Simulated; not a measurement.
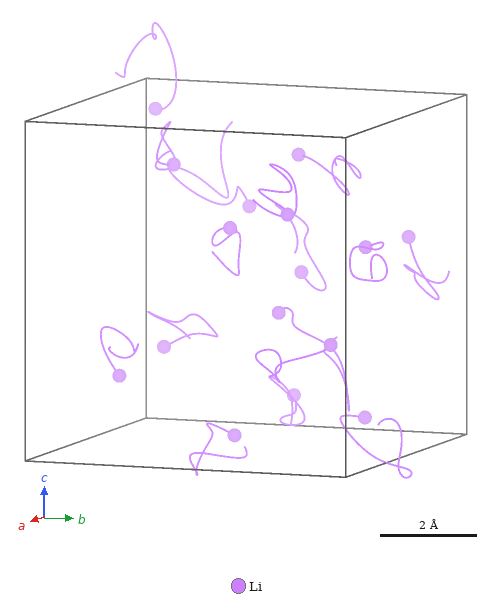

Molecular dynamics of a 16-atom cell of Li, 300 fs long. It starts from the last geometry of an earlier run, with fresh velocities. Lines trace each atom's path, in the colour of its element; spheres stand at the starting positions. Seen slightly off an axis in the simulation cell.

These are results of DFT PBE, scalar-relativistic, plane waves, PAW, not measurements. Set-up: plane-wave cutoff 420 eV; k-point mesh 2 × 2 × 2; Fermi-Dirac smearing 0.11 eV; low-accuracy preset; volume 1.1 times that of the reference cell; Nosé-Hoover thermostat (NVT); set temperature 780 K; time step 1 fs; thermostat time 100.0 fs.

Input
```yaml
accuracy: low
crystal:
  lattice:
    - [7.205315, 0.0, 0.0]
    - [0.0, 7.205315, 0.0]
    - [0.0, 0.0, 7.205315]
  atoms:
    - { symbol: Li, position: [-0.08469553, -0.07876748, 0.37510944] }
    - { symbol: Li, position: [0.50523185, 0.27672817, -0.17638999] }
    - { symbol: Li, position: [-0.23711765, 0.5496674, -0.31746816] }
    - { symbol: Li, position: [-0.03855614, -0.19611745, 0.75916896] }
    - { symbol: Li, position: [0.40779013, 0.20936015, 0.27118421] }
    - { symbol: Li, position: [0.13649988, 0.51210826, 0.10881047] }
    - { symbol: Li, position: [0.6619029, -0.06565009, 0.63147784] }
    - { symbol: Li, position: [0.77421893, 0.20876451, 0.23255123] }
    - { symbol: Li, position: [0.2106049, 0.56330479, 0.48298361] }
    - { symbol: Li, position: [0.51952731, 0.87822902, 0.10934348] }
    - { symbol: Li, position: [0.05841538, 0.05064227, 0.92028447] }
    - { symbol: Li, position: [0.36744137, 0.61390564, 0.85134224] }
    - { symbol: Li, position: [0.73123696, 0.55166018, 0.06800647] }
    - { symbol: Li, position: [1.08346552, 0.35303523, 0.65069516] }
    - { symbol: Li, position: [0.28393839, 0.9256163, 0.61354706] }
    - { symbol: Li, position: [0.62009579, 0.6475131, 0.41935352] }
basis:
  ecutwfc: 420.0
kpoints:
  mp_grid: { grid: [2, 2, 2] }
hamiltonian:
  xc: pbe
scf:
  occupations: { method: fermi_dirac, width: 0.11 }
  lower_state_search: "off"
md:
  timestep: 1
  n_steps: 300
  ensemble: nvt_nose_hoover
  temperature: 780.0
  initial_velocities: maxwell_boltzmann
  seed: 936007
  nose_hoover: { tau: 100.0, chain_length: 1 }
```

Command:
```bash
dft run input.yaml --threads 1 --pin off --max-ram 3072MiB --backend cpu --events-out ev --progress --plain --runs-dir out
```

How do the atoms move?

Answer. Root-mean-square distances from the starting positions over the second half, with the common drift of all atoms taken out: Li 1.29 Å. Against the typical shortest distance between atoms in the first frame, about 2.5 Å these are large excursions, but over 300 fs one can't yet tell strong vibration from the start of diffusion. 1 of the 16 free atoms end more than three quarters of that spacing from the start.

Limits of the set-up: the k-point mesh may be coarse for a cell with partly filled bands; the program's low-accuracy preset was used.

Cost: 12 min on 1 thread of AMD EPYC 7B13 (Zen 3) (shared host), peak memory 0.6 GiB.
